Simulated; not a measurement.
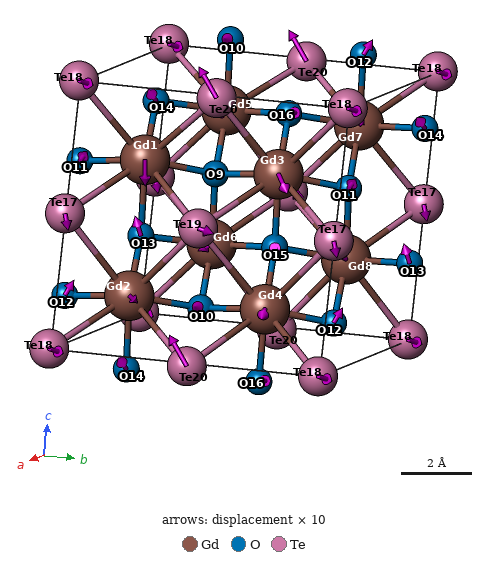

This is a relaxation of crystalline Gd2TeO2 (a generated structure, set up in P1). The starting structure is drawn; purple arrows show the displacements, 10 times their true length.

A ball-and-stick model of the cell of the calculation, seen slightly off an axis.

These are results of an electronic-structure code, DFT PBEsol, scalar-relativistic, plane waves, PAW, not measurements. Settings: plane-wave cutoff 420 eV; k-point mesh 2 × 2 × 2; occupations gaussian; smearing width 0.02 eV; mesh shifted by (0.5, 0.5, 0.5); collinear spin; atoms relaxed in a fixed cell; force threshold 0.03 eV/Å; at most 25 steps.

**Describe the change and its energy.**

The largest move is that of Te20, 0.11 Å along [0 −2 3]. Largest moves by element: Te 0.11 Å, Gd 0.09 Å, O 0.08 Å. The cell stays as it was. Some distances before and after: Gd1–O13 2.400 → 2.256 Å, Gd3–O16 2.130 → 2.257 Å, Gd8–Te18 3.293 → 3.419 Å, Gd3–Gd5 3.439 → 3.561 Å. Bond angles that change, for instance: Gd3–O16–Gd4 126.1° → 120.7°, Gd1–O14–Gd2 116.3° → 120.7°, Gd5–O10–Gd6 124.6° → 120.7°. Within 0.06 Å the space group is P1 at the start and I4/mmm at the end; at a tighter tolerance it can be lower. After 2 accepted moves (3 points after the start) the energy has fallen by 19.6 meV per atom. The largest force component goes from 1.3 to 0.015 eV/Å. 1 step only repeated the SCF at the same geometry.

The PBEsol relaxation behind this (20 atoms in its input) took 61 s of wall time on 8 threads of Arm Neoverse V2, with a peak memory of 2.8 GiB. Command: `dft run input.yaml --threads 8 --pin off --max-ram 14336MiB --backend cpu --events-out ev --progress --plain --runs-dir out`. The host was shared, and the program was a development build.
